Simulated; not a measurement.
**YSb: density, localisation and related maps**

Input

```
crystal:
  lattice:
    - [0.0, 3.5549661613, 3.5549661613]
    - [3.5549661613, 0.0, 3.5549661613]
    - [3.5549661613, 3.5549661613, 0.0]
  atoms:
    - { symbol: "Y", position: [0.0, 0.0, 0.0] }
    - { symbol: Sb, position: [0.25, 0.25, 0.25] }
kpoints:
  mp_grid: { grid: [4, 4, 4] }
  band_path:
    path:
      - [0.0, 0.0, 0.0]
      - [-0.5, -0.5, 0.0]
      - [-0.375, -0.375, 0.25]
      - [-0.375, 0.0, 0.375]
      - [0.0, 0.0, 0.5]
      - [-0.5, -0.25, 0.25]
      - [0.0, 0.5, 0.5]
    npoints: 1
hamiltonian:
  xc: hse06
scf:
  occupations: { method: fixed }
  n_extra_bands: 4
output:
  forces: true
  stress: true
  eigenvalues: true
  write_density: true
  write_potential: true
  elf: true
  volumetric_format: npy
```

Launched as:

```sh
dft run input.yaml --threads 2 --pin off --max-ram 2211MiB --backend cpu --events-out ev --progress --plain --runs-dir out
```

Below, planes, directions and counts refer to the conventional cell (a = 7.11 Å, b = 7.11 Å, c = 7.11 Å, α = 90.00°, β = 90.00°, γ = 90.00°).

Space group F-43m; started from the zincblende prototype, which need not be the ambient phase; changed on purpose from its base cell (hydrostatic strain +2.5%); computed pressure about −3 GPa in this cell.

These are results of DFT, HSE06, plane waves, PAW, not measurements.

In a PAW calculation such maps are meaningful between the atoms, not at the nuclei.

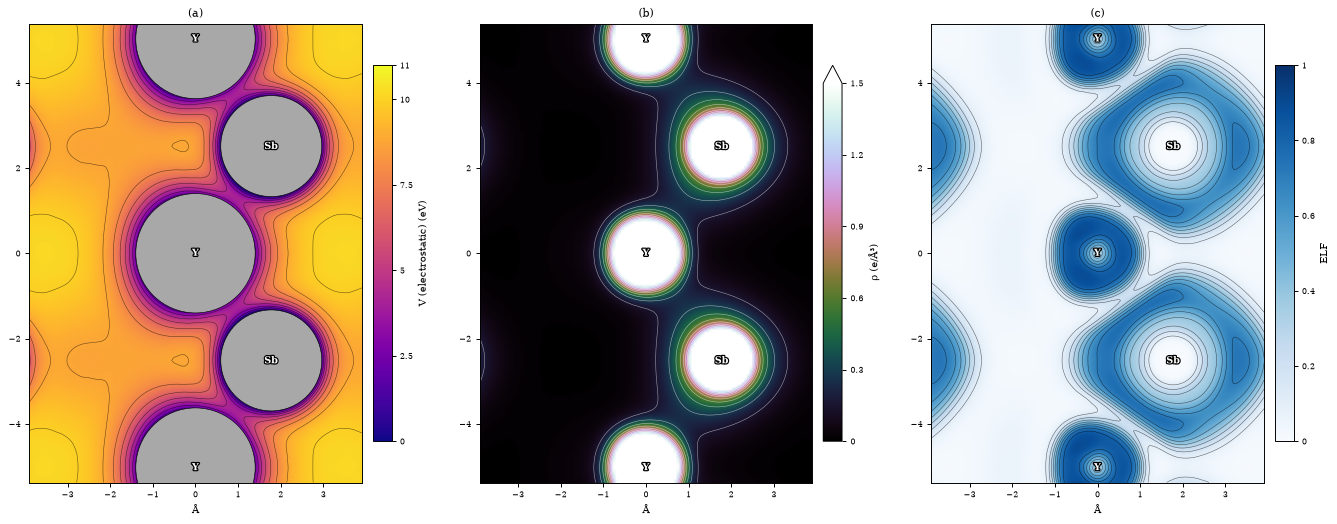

Figure 1. (a) electrostatic potential (local pseudopotential plus Hartree) felt by an electron; (b) valence electron density; (c) electron localisation function on the (110) plane of the conventional cell. Grey discs cover the atomic cores in the potential map.

Q: Read the bonding off the picture.

A:
- The section cuts through Y and Sb sites.
- Y–Sb (3.08 Å): the density is about 0.26 e/Å³ at the midpoint; the ELF peaks at about 0.75 in the valence shell of Sb, 1.4 Å from its nucleus, and is about 0.65 at the midpoint.
- Between the atoms the lowest density in this plane is 0.007 e/Å³.
- The features right at Y lie inside the PAW spheres, where the map follows smoothed inner orbitals and isn't to be read closely.
- Outside the cores the potential energy rises away from the atoms and is highest about 3.1 Å from the nearest atoms; its zero is arbitrary.

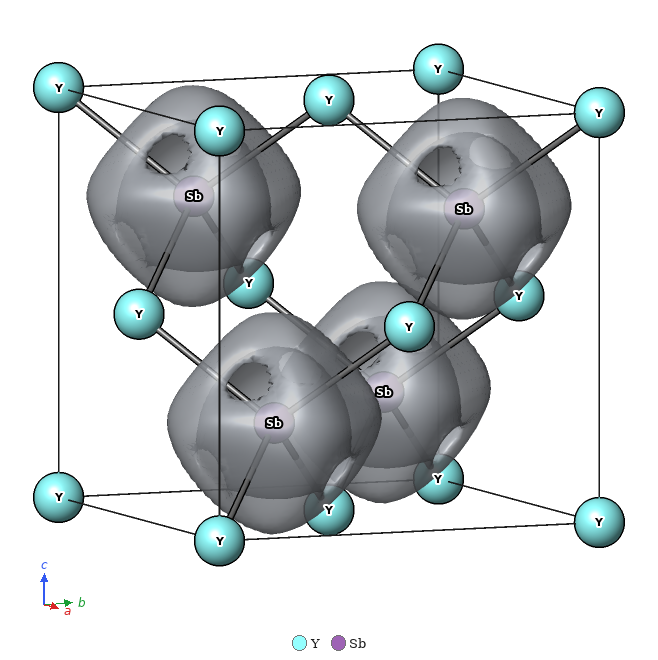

Figure 2. Isosurface of the ELF at 0.65 (grey), seen slightly off an axis. Only the valence region is drawn (cores and ρ < 0.01 e/Å³ removed). Sticks mark near contacts.

Q: What do the ELF domains correspond to?

A: The surface consists of four regions wrapped around Sb (the valence shell of each), counted in one cell of 8 atoms. Regions shared between cells count once.

Q: Does the calculation give a band gap?

A: It is gapped, with a Kohn–Sham gap of 2.2 eV at the computed k-points (the band edges may lie off the mesh, which would make the gap smaller).

Time and hardware: the HSE06 single point behind this (2 atoms in its input) took 41 s (wall time) on 2 threads of Intel Xeon Platinum 8488C (Sapphire Rapids). The host was shared, so the time is rough. The program was a development build.
